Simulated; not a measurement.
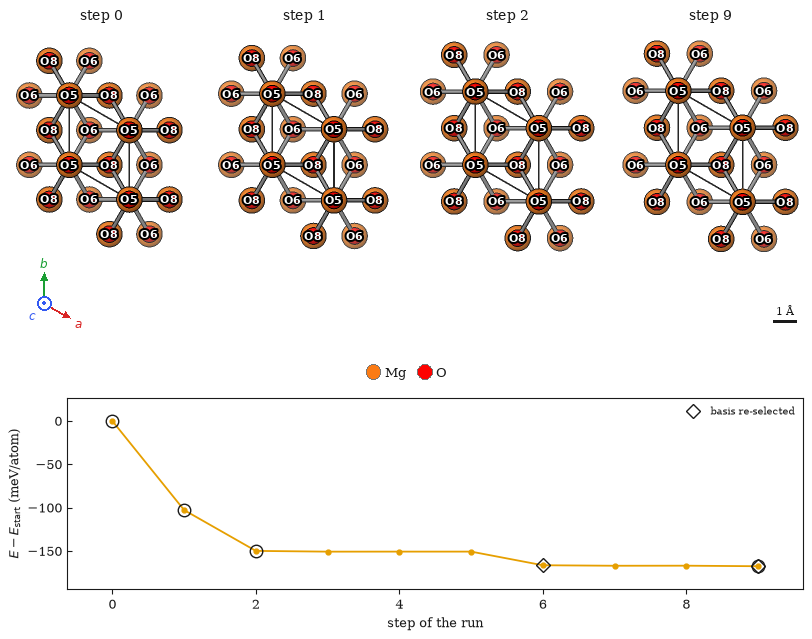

Frames of a relaxation of solid MgO (built on the 4H polytype type), marked on the history of the run. The picture is a ball-and-stick view of the cell of the calculation, seen along the c axis.

All numbers below come from DFT, PBE, plane waves, PAW. (plane-wave cutoff 420 eV; k-point mesh 12 × 12 × 2; occupations fermi dirac; smearing width 0.02 eV; no spin polarisation; cell and atoms relaxed; force threshold 0.005 eV/Å)

**What happens along the run?**

The largest moves relative to the cell, 0.022 Å, are those of Mg atoms. Largest moves by element: Mg 0.022 Å, O 0.017 Å. Cell: a = b 3.067 → 3.280 Å (+6.9 %), c 10.018 → 10.512 Å (+4.9 %). Volume +20.0 %. Near-neighbour distances that change, for instance: Mg–O 1.878 → 2.009 Å. The space group stays P6_3mc (No. 186). After 7 accepted moves (9 points after the start) the energy has fallen by 167 meV per atom. The largest force component goes from 0.22 to 0.0022 eV/Å. The pressure goes from 30.27 to 0.01 GPa. At 2 points the geometry stayed and the basis and grid were re-selected for the new cell (energy shift of 15.7 meV per atom at most each time). Energy changes below include the shifts from bases selected anew. From step 0 to 1: volume +7.2 %, energy −103 meV per atom. From step 1 to 2: volume +8.4 %, energy −47.1 meV per atom. From step 2 to 9: volume +3.2 %, energy −17.7 meV per atom.

Run time: the PBE relaxation behind this (8 atoms in its input) needed 33 s on 2 threads of AMD EPYC 7R13 (Zen 3), with a peak memory of 0.44 GiB. The command was `dft run input.yaml --threads 2 --pin off --max-ram 20275MiB --backend cpu --events-out ev --progress --plain --runs-dir out`. The host was shared with other jobs. The program was a development build.
